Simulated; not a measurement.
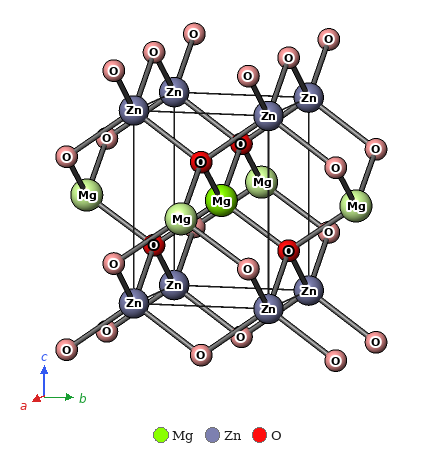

Shown here is a ball-and-stick view of the crystal, taken slightly off an axis. The frame is the conventional unit cell; atoms at its boundary are shown with their periodic copies. Outside the box, the atoms bonded to those within are drawn, in fainter colours.

MgZnO2, space group P-4m2 (No. 115), a = 3.281 Å, b = 3.281 Å, c = 4.550 Å, α = 90.00°, β = 90.00°, γ = 90.00°. It goes back to a structure type filled with these elements by a generator (whether the compound takes this form wasn't checked). Earlier steps of the study may have refined or changed the cell and positions. An electronic-structure calculation with the program was run on it.

This one geometry was computed with an electronic-structure code (DFT, plane waves, PAW) at three levels of theory: LDA, HSE06 and PBE.

Which level gives the highest pressure at this volume, and what does that say about its equilibrium volume?

Highest: PBE (0.0 GPa), which points to the largest equilibrium volume. Lowest, with the smallest volume: LDA (-9.1 GPa). Levels within 0.5 GPa of each other can't be told apart.

How does the band gap change with the level of theory?

LDA: a gap of 1.83 eV, direct; PBE: a gap of 1.90 eV, direct; HSE06: a gap of 3.56 eV, direct.

Collect the results in a table.

| level | cutoff (eV) | k-mesh of the run's cell | gap (eV) | pressure (GPa) |
| --- | --- | --- | --- | --- |
| LDA | 420 | 8×8×6 | 1.83 | -9.1 |
| HSE06 | 420 | 6×6×4 | 3.56 | -3.9 |
| PBE | 420 | 8×8×6 | 1.90 | 0.0 |

Gaps are taken on the k-mesh, the band path or extra points of each run.

Wall-clock times with 4 atoms in the input: PBE single point, 67 s; LDA single point, 83 s; HSE06 single point, 11 min. They ran on one thread of Intel Xeon at 2.7 GHz. Launch command: `dft run input.yaml --threads 1 --pin off --max-ram 2560MiB --backend cpu --events-out ev --progress --plain --runs-dir out`. Each time covers all that its run computed. The hosts were shared with other jobs. The program was a development build.
